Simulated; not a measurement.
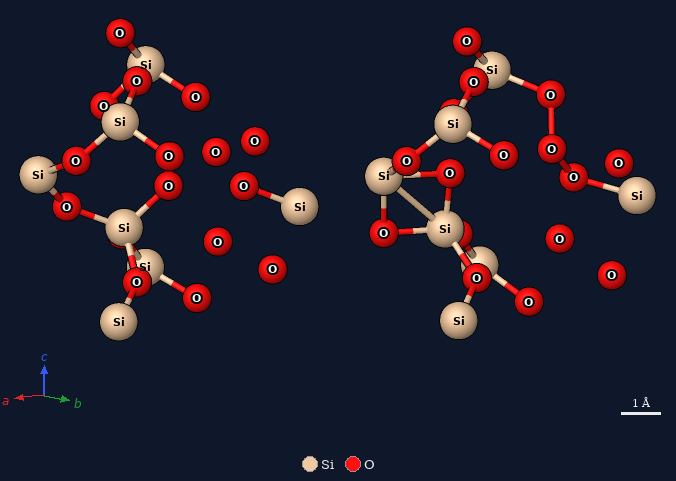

Two geometries of a defect cell of composition Si23O49 (cell charge −2), drawn at one scale. One is the start of a relaxation, the other its converged end. The picture is a ball-and-stick view of the atoms within 4.2 Å of the atom that moves most (axes of the cell of the calculation (origin shifted)), seen from a free direction.

Level of theory: DFT, PBEsol, PAW, plane waves. (plane-wave cutoff 420 eV; k-point mesh 1 × 1 × 1; mesh shifted by (0.25, 0.25, 0.25); no spin polarisation; atoms relaxed in a fixed cell; force threshold 0.03 eV/Å; at most 80 steps)

Q: Which one is relaxed?

A: The right one is the relaxed one. The energy falls by 7.953 eV per cell of the calculation in 30 geometry steps. The largest force component goes from 5.8 to 0.013 eV/Å. The atom that moves furthest is an O atom (1.54 Å along [3 −1 1]). By element the largest moves are O 1.54 Å, Si 0.45 Å. The lattice vectors keep their values. Near-neighbour distances that change, for instance: O–Si 3.595 → 1.847 Å, O–O 1.628 → 3.047 Å, O–O 1.663 → 2.652 Å, Si–Si 3.078 → 2.501 Å. New near contacts form, among them: O–Si (3.60 → 1.85 Å). Among the angles between lasting bonds that change: Si–O–Si 141.9° → 95.1°, O–Si–O 110.1° → 91.2°, Si–O–Si 147.2° → 132.9°.

Limits of the set-up: the cell is charged, on a uniform background, and energies carry no finite-size correction.

The PBEsol relaxation behind this (72 atoms in its input) needed 32 s of wall time on one NVIDIA GB300 GPU, with 8 threads of Arm Neoverse V2. Launch command: `dft run in.yaml --threads 8 --pin off --max-ram 118750MiB --runs-dir r --events-out ev --progress --plain --backend cuda --devices 0,`. The host was shared, so the time is rough. The program was a development build.
